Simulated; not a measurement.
# The black phosphorene bilayer (AB) under a gate

How does the black phosphorene bilayer (AB) take up charge from its gate?

Method: plane-wave DFT, PBE-D3(BJ), built-in PAW.

## 1. The structure

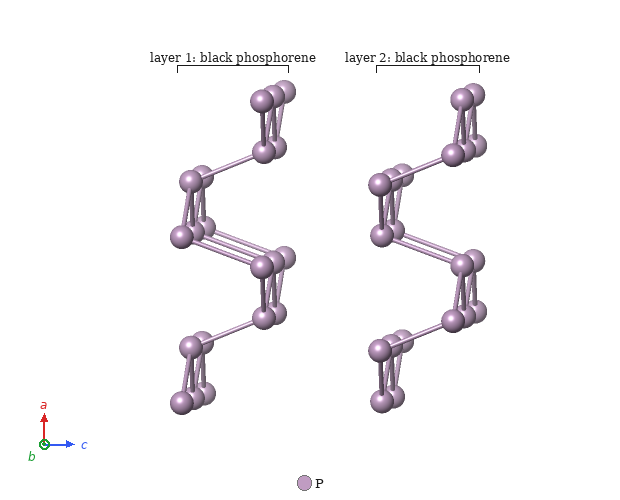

The cell as given, from the side, with the c axis across the page (phosphorus pink). 2×2×1 cells are drawn. Some periodic images of atoms are drawn too.

The cell holds 8 atoms: 8 P. Its edges and angles: a = 4.620 Å, b = 3.300 Å, c = 46.380 Å, α = 90.0°, β = 90.0°, γ = 90.0°. Regions: layer 1: black phosphorene, 4 atoms (4 P); layer 2: black phosphorene, 4 atoms (4 P). Vacuum lies along c.

## 2. Relaxation

The starting cell is a guess, so the in-plane lattice and the atoms are relaxed first, with the slab cut off from its images along the normal.

Input file input.yaml:

```yaml
crystal:
  lattice:
    - [4.62, 0.0, 0.0]
    - [0.0, 3.3, 0.0]
    - [0.0, 0.0, 46.380000001]
  atoms:
    - { symbol: P, position: [0.09, 0.0, 0.4172056921] }
    - { symbol: P, position: [0.41, 0.5, 0.4193617939] }
    - { symbol: P, position: [0.91, 0.0, 0.4655023717] }
    - { symbol: P, position: [0.59, 0.5, 0.46334627] }
    - { symbol: P, position: [0.09, 0.5, 0.5344976283] }
    - { symbol: P, position: [0.41, 0.0, 0.53665373] }
    - { symbol: P, position: [0.91, 0.5, 0.5827943079] }
    - { symbol: P, position: [0.59, 0.0, 0.5806382061] }
  periodic: [true, true, false]
kpoints:
  mp_grid: { grid: [8, 10, 1] }
hamiltonian:
  xc: pbe
  dispersion: d3bj
scf:
  occupations: { method: fermi_dirac, width: 0.05 }
  convergence: { dr2_threshold: 1.0e-09 }
relax:
  f_tol: 0.004
  max_steps: 90
  cell: {}
output:
  write_potential: true
  write_density: true
  volumetric_format: npy
```

Started as:

```sh
$ dft run input.yaml --threads 8 --pin off --max-ram 12288MiB --backend cpu --events-out ev --progress --plain --runs-dir out
```

Numbers of over 12 decimals in the logs are rounded to 6 here.

The program printed:

```text
Warning: relax.cell: scf.convergence.dr2_threshold = 1e-9 eV is looser than the 2.55932515685e-10 eV advised for a relaxation that steers and ends on the stress (1e-10 eV for each atom of the cell: 8, times the square of relax.cell.stress_2d_tol = 0.05 N/m over 17.7 Å (the atoms' height at the walk's start and 5 Å past either face), 2.828e-2 GPa, over a crystal's default 0.05). What an SCF threshold leaves in a stress goes as its square root, and in the free energy as the threshold itself, and one threshold admits the most on a small cell: [figures from the program's tests cut] Set scf.convergence.dr2_threshold to 2.55932515685e-10 eV or tighter. [rest of the remark cut]
Engine: dft, aarch64-unknown-linux-gnu
Pseudopotentials: kind: paw
Pseudopotential: P, paw, valence charge 5, recommended cutoff 420 eV (normal), P.paw
Functional definition: PBE
  parameter kappa = 0.804
  parameter beta = 0.066725
  exchange = pbe_x(kappa = kappa, mu = beta*pi^2/3)
  correlation = pbe_c(beta = beta)
Crystal: 8 atoms, lattice volume = 707.109 Å³
Basis set: ecut = 420 eV, 13979 PW (Γ), exchange–correlation on 64×48×640 points (8 copies of the dense FFT grid, shifted against one another)
Bands: 28, of which v1, the nominal top of the filled ones, is band 20 counted from 1 (19 counted from 0)
Symmetry: 4 space group operations
Space group: P21/m (ITA 11), of the structure as read, at distance tolerance 8.9e-5 Å
k-points: 30 of 80
Non-local potential: P, projectors of the file, l = 0: 2, l = 1: 2, l = 2: 2
PAW form: soft (Blöchl's): semilocal exchange-correlation on the pseudo side does not see the compensation charge
PAW one-centre angular grid: P, 110 points (default); XC on 64 Gauss nodes
Initial density: superposition of atomic densities (neutral atoms: chi_scale 0, normalization atom), corrected by the library's trained network
Initial wavefunctions: pseudopotential atomic-orbital guess
Functional: x = pbe(κ = 0.804, μ = 0.219515), c = pbe(β = 0.066725)
SCF iter   1: F=—  HF=-6047.422332 eV  |F-HF|=—  |Δ(HF+E_count)|=         —  Δρ=1.37e-3  dr2=1.18e-1  ethr=1.77e-3  ⟨swp⟩=13.3  Hψ=7123  notcnv=0
preconditioner: auto → Resta (q_TF=auto, 1.690 Å⁻¹)  ε∞=2.0  [insulator: Δε(μ)=0.340 eV  Ē_g=8.734 eV  σ=0.050 eV  W_gap=0.94  n_scr=54 (ndim 8)  ℏωp=8.8 eV  f_vac=0.741  D(μ)=0.05/eV (n_scr^D=0)  ε∞_Penn≈2.0  vacuum switching on, ρ_ref=5.5e-3 e/Å³]
SCF iter   2: F=—  HF=-6047.428593 eV  |F-HF|=—  |Δ(HF+E_count)|=   6.26e-3  Δρ=1.65e-3  dr2=1.84e-1  ethr=2.96e-4  ⟨swp⟩=4.6  Hψ=2045  notcnv=0  defer=46
SCF iter   3: F=—  HF=-6047.407611 eV  |F-HF|=—  |Δ(HF+E_count)|=   2.10e-2  Δρ=5.95e-4  dr2=4.99e-3  ethr=2.96e-4  ⟨swp⟩=2.9  Hψ=1295  notcnv=0  defer=46
SCF iter   4: F=—  HF=-6047.407750 eV  |F-HF|=—  |Δ(HF+E_count)|=   1.39e-4  Δρ=1.62e-4  dr2=6.89e-4  ethr=1.25e-5  ⟨swp⟩=3.3  Hψ=1691  notcnv=0  defer=46
SCF iter   5: F=—  HF=-6047.407703 eV  |F-HF|=—  |Δ(HF+E_count)|=   4.63e-5  Δρ=6.76e-5  dr2=4.05e-5  ethr=1.72e-6  ⟨swp⟩=2.7  Hψ=1382  notcnv=0  defer=46
SCF iter   6: F=—  HF=-6047.407692 eV  |F-HF|=—  |Δ(HF+E_count)|=   1.14e-5  Δρ=2.09e-5  dr2=7.79e-6  ethr=1.01e-7  ⟨swp⟩=3.0  Hψ=1823  notcnv=0  defer=46
SCF iter   7: F=—  HF=-6047.407692 eV  |F-HF|=—  |Δ(HF+E_count)|=   2.71e-7  Δρ=5.20e-6  dr2=4.69e-7  ethr=1.95e-8  ⟨swp⟩=2.9  Hψ=1595  notcnv=0  defer=46
SCF iter   8: F=—  HF=-6047.407753 eV  |F-HF|=—  |Δ(HF+E_count)|=   6.03e-5  Δρ=1.54e-6  dr2=2.23e-8  ethr=1.17e-9  ⟨swp⟩=3.0  Hψ=1663  notcnv=0  defer=46
SCF iter   9: F=-6047.407753 eV  HF=-6047.407753 eV  |F-HF|=8.19e-10  |Δ(HF+E_count)|=   2.29e-8  Δρ=2.05e-7  dr2=2.60e-10  ethr=2.50e-12  ⟨swp⟩=10.1  Hψ=7783  notcnv=0
SCF 1 converged in 9 iterations: F = -6047.407753 eV  dr2 = 2.60e-10
  greatest PAW one-centre occupation: 0.815 electrons in one spin orbital (limit 2), on the P atom at site 4 (counted from 0), in its partial waves of l = 0
relax step   1: F+E_penalty+E_count = -6047.40775255 eV  Δ(F+E_penalty+E_count) = +0.000e0 eV  max|allowed force component| = 1.075e0 eV/Å  Δτ_max = 0.0000 Å  P = -2.374 N/m  Ω = 707.109 Å³  fix = [c, alpha, beta]  reactions: c +0.000 N/m; beta +0.000 N/m/rad  (9 SCF iters, accepted)
Crystal: 8 atoms, lattice volume = 688.422 Å³
Basis set: ecut = 420 eV, 13579 PW (Γ), exchange–correlation on 64×48×640 points (8 copies of the dense FFT grid, shifted against one another)
Initial density: handed on by an earlier stage of this run
Initial wavefunctions: those handed on with the density
iter 1 solved again at ethr=5.26e-4 eV; its pass at ethr=3.10e-3 eV (dr2=2.11e-1 eV) is discarded
SCF iter   1: F=—  HF=-6047.622487 eV  |F-HF|=—  |Δ(HF+E_count)|=         —  Δρ=5.97e-3  dr2=2.12e-1  ethr=5.26e-4  ⟨swp⟩=2.2  Hψ=8163  notcnv=0
preconditioner: auto → LDOS  [insulator: Δε(μ)=0.304 eV  Ē_g=8.843 eV  σ=0.050 eV  W_gap=0.91  n_scr=54 (ndim 8)  ℏωp=9.0 eV  f_vac=0.744  D(μ)=0.08/eV (n_scr^D=2)  ε∞_Penn≈2.0  β→1.0]
SCF iter   2: F=—  HF=-6047.619203 eV  |F-HF|=—  |Δ(HF+E_count)|=   3.28e-3  Δρ=2.87e-3  dr2=2.05e-1  ethr=5.26e-4  ⟨swp⟩=4.3  Hψ=2157  notcnv=0  defer=1
SCF iter   3: F=—  HF=-6047.585822 eV  |F-HF|=—  |Δ(HF+E_count)|=   3.34e-2  Δρ=1.32e-3  dr2=1.08e-1  ethr=5.13e-4  ⟨swp⟩=4.6  Hψ=2046  notcnv=0  defer=26
SCF iter   4: F=—  HF=-6047.573541 eV  |F-HF|=—  |Δ(HF+E_count)|=   1.23e-2  Δρ=4.52e-4  dr2=3.83e-3  ethr=2.69e-4  ⟨swp⟩=3.4  Hψ=1483  notcnv=0  defer=34
SCF iter   5: F=—  HF=-6047.572193 eV  |F-HF|=—  |Δ(HF+E_count)|=   1.35e-3  Δρ=1.25e-4  dr2=2.32e-4  ethr=9.56e-6  ⟨swp⟩=3.4  Hψ=1820  notcnv=0  defer=34
SCF iter   6: F=—  HF=-6047.572169 eV  |F-HF|=—  |Δ(HF+E_count)|=   2.43e-5  Δρ=3.71e-5  dr2=1.06e-5  ethr=5.79e-7  ⟨swp⟩=2.9  Hψ=1602  notcnv=0  defer=34
SCF iter   7: F=—  HF=-6047.572196 eV  |F-HF|=—  |Δ(HF+E_count)|=   2.65e-5  Δρ=7.35e-6  dr2=5.75e-7  ethr=2.65e-8  ⟨swp⟩=2.7  Hψ=1680  notcnv=0  defer=34
SCF iter   8: F=—  HF=-6047.572255 eV  |F-HF|=—  |Δ(HF+E_count)|=   5.98e-5  Δρ=1.99e-6  dr2=4.29e-8  ethr=1.44e-9  ⟨swp⟩=3.2  Hψ=1764  notcnv=0  defer=34
SCF iter   9: F=—  HF=-6047.572255 eV  |F-HF|=—  |Δ(HF+E_count)|=   2.69e-8  Δρ=6.97e-7  dr2=4.18e-9  ethr=1.07e-10  ⟨swp⟩=3.0  Hψ=1598  notcnv=0  defer=34
SCF iter  10: F=-6047.572255 eV  HF=-6047.572255 eV  |F-HF|=1.83e-9  |Δ(HF+E_count)|=   7.29e-9  Δρ=2.44e-7  dr2=4.38e-10  ethr=2.50e-12  ⟨swp⟩=12.0  Hψ=6978  notcnv=0
SCF 2 converged in 10 iterations: F = -6047.572255 eV  dr2 = 4.38e-10
  greatest PAW one-centre occupation: 0.813 electrons in one spin orbital (limit 2), on the P atom at site 7 (counted from 0), in its partial waves of l = 0
[...]
relax step   4: F+E_penalty+E_count = -6047.70646110 eV  Δ(F+E_penalty+E_count) = -2.236e-2 eV  max|allowed force component| = 2.989e-1 eV/Å  Δτ_max = 0.1950 Å  P = +0.410 N/m  Ω = 674.434 Å³  energy of the carried Pulay correction = +9.453e-4 eV  fix = [c, alpha, beta]  reactions: c +0.000 N/m; beta -0.000 N/m/rad  (10 SCF iters, accepted)
[...]
relax step   5: F+E_penalty+E_count = -6047.74107764 eV  Δ(F+E_penalty+E_count) = -3.462e-2 eV  max|allowed force component| = 8.389e-2 eV/Å  Δτ_max = 0.0868 Å  P = +0.464 N/m  Ω = 655.448 Å³  energy of the carried Pulay correction = +1.515e-3 eV  fix = [c, alpha, beta]  reactions: c +0.000 N/m; beta +0.000 N/m/rad  (9 SCF iters, accepted)
[...]
relax step   6: F+E_penalty+E_count = -6047.74747154 eV  Δ(F+E_penalty+E_count) = -6.394e-3 eV  max|allowed force component| = 4.983e-2 eV/Å  Δτ_max = 0.0398 Å  P = +0.115 N/m  Ω = 662.808 Å³  energy of the carried Pulay correction = +1.293e-3 eV  fix = [c, alpha, beta]  reactions: c +0.000 N/m; beta +0.000 N/m/rad  (10 SCF iters, accepted)
[...]
relax step   7: F+E_penalty+E_count = -6047.74792665 eV  Δ(F+E_penalty+E_count) = -4.551e-4 eV  max|allowed force component| = 1.398e-2 eV/Å  Δτ_max = 0.0074 Å  P = -0.035 N/m  Ω = 662.647 Å³  energy of the carried Pulay correction = +1.297e-3 eV  fix = [c, alpha, beta]  reactions: c -0.000 N/m; beta -0.000 N/m/rad  (8 SCF iters, accepted)
[...]
relax step   8: F+E_penalty+E_count = -6047.74797065 eV  Δ(F+E_penalty+E_count) = -4.400e-5 eV  max|allowed force component| = 1.477e-3 eV/Å  Δτ_max = 0.0022 Å  P = -0.000 N/m  Ω = 662.448 Å³  energy of the carried Pulay correction = +1.303e-3 eV  fix = [c, alpha, beta]  reactions: c +0.000 N/m; beta -0.000 N/m/rad  (7 SCF iters, accepted)
Basis set: ecut = 420 eV, 12963 PW (Γ), exchange–correlation on 60×48×640 points (8 copies of the dense FFT grid, shifted against one another)
Initial wavefunctions: pseudopotential atomic-orbital guess (no wavefunctions were taken with the density)
iter 1 solved again at ethr=4.41e-7 eV; its pass at ethr=3.10e-3 eV (dr2=1.77e-4 eV) is discarded
SCF iter   1: F=—  HF=-6047.747324 eV  |F-HF|=—  |Δ(HF+E_count)|=         —  Δρ=1.73e-5  dr2=1.81e-7  ethr=4.41e-7  ⟨swp⟩=5.4  Hψ=11037  notcnv=0
eigensolver tolerance schedule: the retry pair's looser diagonalisation over-reported the residual by 972.14 of it (diagonalisation noise at 0.16 of the residual, at the tolerance the schedule requests for it); recorded, not acted on — ethr = c·dr2/N_el stays at c = 1.0e-1
SCF iter   2: F=—  HF=-6047.747332 eV  |F-HF|=—  |Δ(HF+E_count)|=   8.02e-6  Δρ=1.66e-6  dr2=5.02e-8  ethr=4.54e-10  ⟨swp⟩=4.7  Hψ=2758  notcnv=0
SCF iter   3: F=—  HF=-6047.747332 eV  |F-HF|=—  |Δ(HF+E_count)|=   4.47e-9  Δρ=1.66e-6  dr2=7.03e-8  ethr=1.25e-10  ⟨swp⟩=3.4  Hψ=1942  notcnv=0
SCF iter   4: F=-6047.747332 eV  HF=-6047.747332 eV  |F-HF|=2.11e-10  |Δ(HF+E_count)|=   1.47e-8  Δρ=2.34e-7  dr2=7.83e-10  ethr=2.50e-12  ⟨swp⟩=16.0  Hψ=9205  notcnv=0
SCF 9 converged in 4 iterations: F = -6047.747332 eV  dr2 = 7.83e-10
relax step   9: F+E_penalty+E_count = -6047.74733229 eV  Δ(F+E_penalty+E_count) = +6.384e-4 eV  max|allowed force component| = 1.446e-3 eV/Å  Δτ_max = 0.0000 Å  P = -0.009 N/m  Ω = 662.448 Å³  fix = [c, alpha, beta]  reactions: c +0.000 N/m; beta -0.000 N/m/rad  stress off target by 1.72e-2 N/m on what of the cell is left free  SCF on the basis re-selected at this cell (its energy is not comparable with the rows above)  (4 SCF iters)
basis re-selected at this cell: Δ(F+E_penalty+E_count) = +6.384e-4 eV, ΔP = -0.009 N/m vs the last step (what re-selecting the basis moved, of the pressure what is left beyond the Pulay correction that the steps carried, after the strain that the cell walked since its last selection, with what the two solves' SCF thresholds leave and, on support functions, any second-order correction that the steps lacked; it is no measure of the basis error at this ecutwfc). The dense FFT grid was sized anew with the basis: this SCF ran on 30×24×320 points, the steps before it on 32×24×320, so part of this shift can come from that change (see relax.cell in the input reference). [rest of the remark cut]
WARN: The output density's exchange-correlation potential varies sharply where the density is thin. Do not read a vacuum level from v_tot or v_xc, or from such a field of the output density. On a cell that repeats whose density bears no net charge and no dipole along the vacuum's axis use v_es (v_loc + v_h of the components); under efield.dipole_correction with no amplitude use v_es + v_field, which holds any externa [...]
SCF converged after 4 iterations
Free energy (F): -6047.747332 eV
Harris-Foulkes:  -6047.747332 eV  (|F-HF|=2.11e-10)
Internal energy: -6047.744532 eV  (E = F + TS)
E sigma→0 (E₀):  -6047.745932 eV
Entropy (-TS):   -0.002800 eV (-0.350 meV/atom)
Fermi energy:    -4.367081 eV
--- Per-component energies (eV) ---
  E_band       = -447.093631
  E_kinetic    = 561.718701
  E_local      = -85106.554264  (includes V_loc(G=0)·N_el)
  E_nonlocal   = 271.505069
  E_hartree    = 42185.578946
  E_xc         = -490.821705
  E_vxc        = -484.656760  (∫ρ·V_xc dr)
  E_paw        = -4554.686006  (= ΣΔE_a)
  E_vpaw       = -60.266369  (= ΣTr[D̂ρ^β])
  E_aug_tail   = 0.000025  (compensation charges beyond the density's cutoff)
  E_ewald      = 41088.043196
  E_disp       = -2.528495  (pairwise vdW)
  E_smearing   = -0.002800  (= −TS)
  E_closure    = 0.000000  (closes the sum)
  Σ components = -6047.747332   (vs F -6047.747332, Δ=0.00e0)
--- Forces (eV/Å), atoms counted from 1 ---
  atom   1  P     -0.00144564    -0.00000000    -0.00042278
  atom   2  P      0.00127124     0.00000000    -0.00027420
  atom   3  P     -0.00140102     0.00000000     0.00090220
  atom   4  P      0.00104422    -0.00000000     0.00108508
  atom   5  P      0.00140102    -0.00000000    -0.00090220
  atom   6  P     -0.00104422     0.00000000    -0.00108508
  atom   7  P      0.00144564     0.00000000     0.00042278
  atom   8  P     -0.00127124    -0.00000000     0.00027420
  max |Σ_I F_I| component: 5.42e-20 eV/Å
--- 2D stress c σ (N/m, compression-positive) ---
       -0.017194      -0.000000       0.000000
       -0.000000      -0.001719       0.000000
        0.000000       0.000000      -0.000000
  P = ½ c Tr σ = -0.0095 N/m
--- Band table (eV; the first three rows and the last of 30) ---
  k-point 0: bands = [... 16 lower, -6.7034, -6.6601, -5.3952, -4.4049, -4.3129, -3.6325, -3.6202, -3.3201, ... 4 higher]
  k-point 1: bands = [... 16 lower, -7.1197, -6.6287, -5.3381, -4.5199, -4.2053, -3.5299, -2.6728, -2.4076, ... 4 higher]
  k-point 2: bands = [... 16 lower, -6.9684, -6.4584, -5.4240, -4.9982, -3.9102, -3.5620, -3.0021, -2.9641, ... 4 higher]
  k-point 29: bands = [... 16 lower, -6.4687, -6.4687, -6.4607, -6.4607, -2.4847, -2.4847, -2.4753, -2.4753, ... 4 higher]
  the weakly bound empty levels are not read free of the cell's end (no_gap_told)
--- Relaxed structure (8 steps of the walk, 8 accepted, 1 SCFs on fresh bases) ---
  F+E_penalty+E_count = -6047.74733229 eV   max|allowed force component| = 1.446e-3 eV/Å   (the final SCF, on the basis selected at the relaxed cell)
  cell:  # Å, volume = 662.4483 Å³
    - [4.320110, 0.0, 0]
    - [0.0, 3.306179, 0.0]
    - [0, 0.0, 46.380000001]
  atoms:
    - { symbol: P, position: [0.079416, 0.0, 0.421969] }
    - { symbol: P, position: [0.422689, 0.500000, 0.421981] }
    - { symbol: P, position: [0.923399, 0.0, 0.468208] }
    - { symbol: P, position: [0.578653, 0.500000, 0.468222] }
    - { symbol: P, position: [0.076601, 0.500000, 0.531792] }
    - { symbol: P, position: [0.421347, 0.0, 0.531778] }
    - { symbol: P, position: [0.920584, 0.500000, 0.578031] }
    - { symbol: P, position: [0.577311, 0.0, 0.578019] }
```

Elapsed: 69 s, on 8 threads of Arm Neoverse V1, shared host; peak memory 1.8 GiB; 8.9 min of CPU time.

Relaxation path:

```csv
step,energy less that of the first step (eV),largest force component (eV/Å),volume (Å³)
1,0.0000,1.0746,707.11
2,-0.1645,0.4433,688.42
3,-0.2764,0.1755,680.87
4,-0.2987,0.2989,674.43
5,-0.3333,0.0839,655.45
6,-0.3397,0.0498,662.81
7,-0.3402,0.0140,662.65
8,-0.3402,0.0015,662.45
9*,-0.3396,0.0014,662.45
```

Relaxation steps marked * repeat the geometry before them on a plane-wave basis chosen anew for their cell, so energy and pressure can jump there.

Forces are held to the 4 operations that the run works with; a distortion that breaks them can't arise in this run.

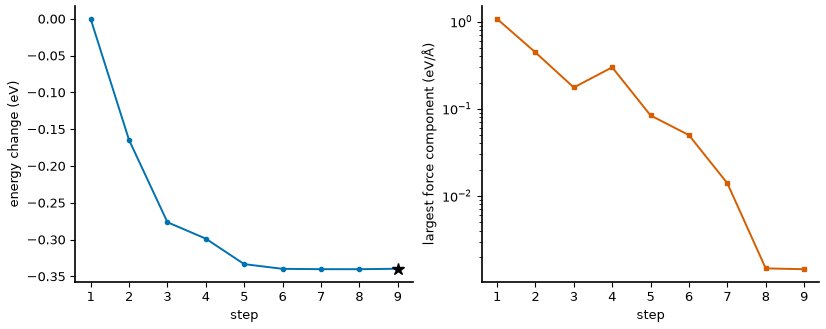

Energy and largest force along the relaxation. Stars mark steps on a basis chosen anew.

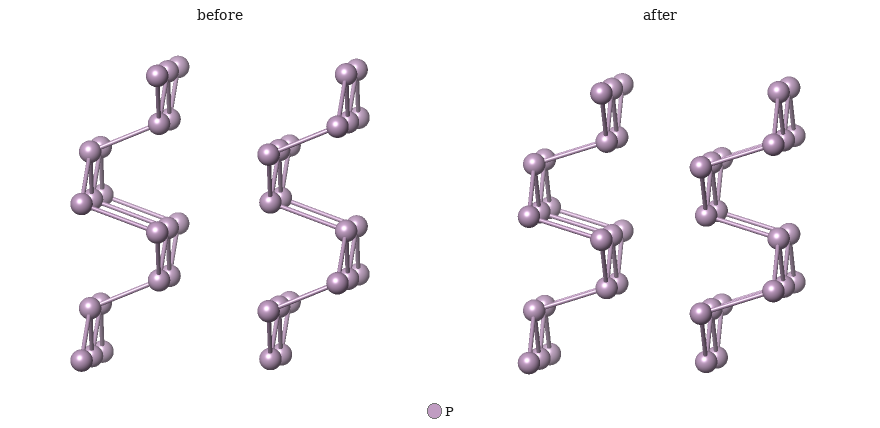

The structure before and after the relaxation, drawn at the same scale.

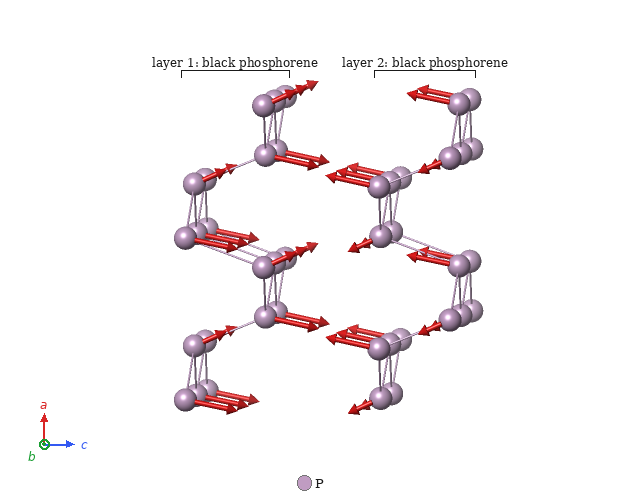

Displacements in the relaxation, exaggerated, measured against the changing cell; the longest in the cell stands for 0.23 Å. 2×2×1 cells are drawn. Some periodic images of atoms are drawn too.

```csv
cell as run,before,after,change
a (Å),4.620,4.320,-6.5 %
b (Å),3.300,3.306,+0.2 %
```

The atoms that moved most (Å, along periodic axes as changes of fractional coordinates times the final cell, across vacuum about the mean position):

```csv
atom,dx,dy,dz,length
P4,-0.049,0.000,0.226,0.231
P6,0.049,0.000,-0.226,0.231
P7,0.046,0.000,-0.221,0.226
P1,-0.046,0.000,0.221,0.226
P5,-0.058,0.000,-0.125,0.138
P3,0.058,0.000,0.125,0.138
P2,0.055,0.000,0.121,0.133
P8,-0.055,0.000,-0.121,0.133
```

Numbers from this step:

```
energy at zero smearing : -6047.7459 eV
```

The lattice constant a goes from 4.620 to 4.320 Å.

(Part 1 of 4 ends here.)

[Logs are printed without paths, hosts, clocks, repeated set-up lines and the standing remarks that a program may print on its own settings, such as how far it seeks lower states.]

[Hosts, paths, dates, database ids (printed as entryN), source tags and the programs' standing remarks are cut or masked in the printed files.]

[Maps of the electrostatic potential energy from the program leave out the sawtooth potential of an applied field or a dipole correction, so their vacuum need not be flat; planar profiles and work functions include it.]
